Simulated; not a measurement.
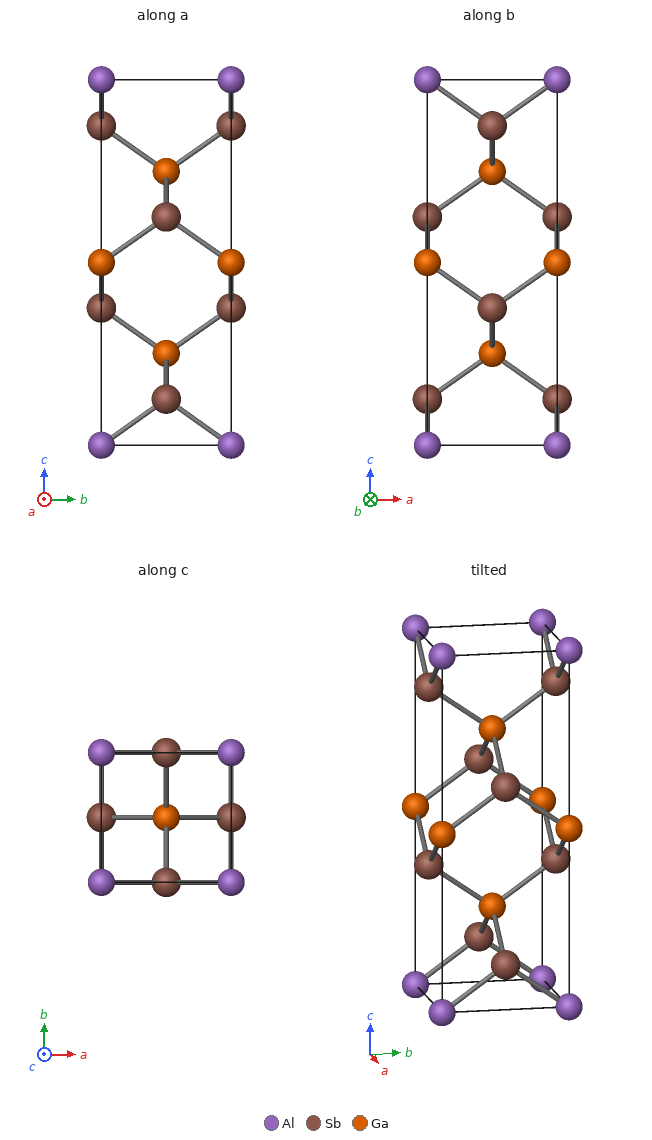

The figure gives a ball-and-stick picture of the atoms, viewed along the a axis, along the b axis, along the c axis and slightly off an axis. One conventional unit cell is framed, with atoms on its boundary repeated.

Lattice parameters: a = 4.351 Å, b = 4.351 Å, c = 12.255 Å, α = 90.00°, β = 90.00°, γ = 90.00°. Put a along x and b in the xy plane.

Q: Transcribe the picture into a POSCAR file, with free fractional coordinates to two decimals.

A:
```
Al Sb Ga
1.0
     4.351    0.000    0.000
     0.000    4.351    0.000
     0.000    0.000   12.255
Al Sb Ga
1 4 3
Direct
  0.00 0.00 0.00
  0.00 0.50 0.13
  0.50 0.00 0.38
  0.00 0.50 0.62
  0.50 0.00 0.87
  0.50 0.50 0.25
  0.00 0.00 0.50
  0.50 0.50 0.75
```

Its origin is a structure type filled with these elements by a generator (whether the compound takes this form wasn't checked). Earlier steps of the study, as a rule a relaxation of our own, may have changed the cell and positions, so they can lie some per cent off the listed ones. It was run through an electronic-structure code as a DFT input.
